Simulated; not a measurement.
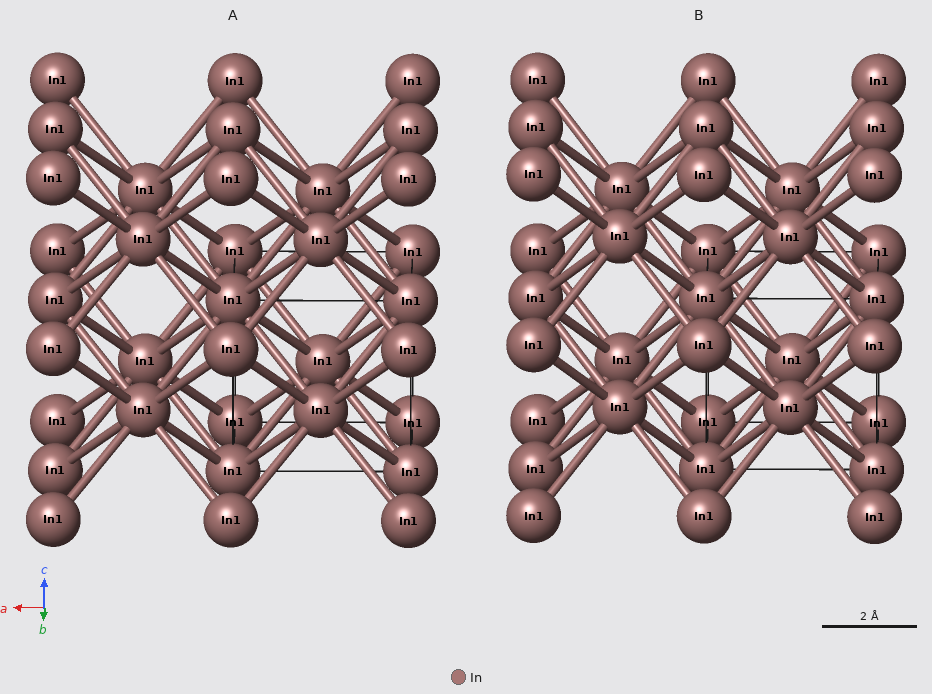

Two geometries of a crystal of In (a generated structure, set up in Im-3m): one is the relaxed structure, the other was perturbed away from it. Style: ball-and-stick. Shown: the conventional cell (2 times the calculation's cell), repeated 2 × 2 × 2 with one cell outlined, from a free direction. Lengths and directions refer to the drawn axes.

Theory: DFT, PBE, PAW with the program's default frozen-core files, scalar-relativistic. Settings: plane-wave cutoff 420 eV; k-point mesh 15 × 15 × 15; occupations fermi dirac; smearing width 0.05 eV; no spin polarisation.

> Which one is perturbed?

Structure B is the perturbed one. The cell is strained by 0.0 % along c and −4.0 % across it (volume −7.8 %), the atoms keeping their fractional coordinates. No relaxation follows. Near-neighbour distances before and after: In–In 3.303 → 3.216 Å. The space group (tolerance 0.01 Å) goes from Im-3m (No. 229) to I4/mmm (No. 139). Energy change: +19.1 meV per atom. The pressure goes from 0.0 to 3.5 GPa. The principal stresses (compression positive) are 3.8 GPa along c and 3.3 GPa across it. All forces vanish by symmetry.

Run times: of two timed runs behind this, the shorter needed 4.6 s of wall time and the longer 9.7 s, on one thread of Arm Neoverse V2. Launch command: `dft run input.yaml --threads 1 --pin off --max-ram 2048MiB --backend cpu --events-out ev --progress --plain --runs-dir out`. The hosts were shared, and the program was a development build.
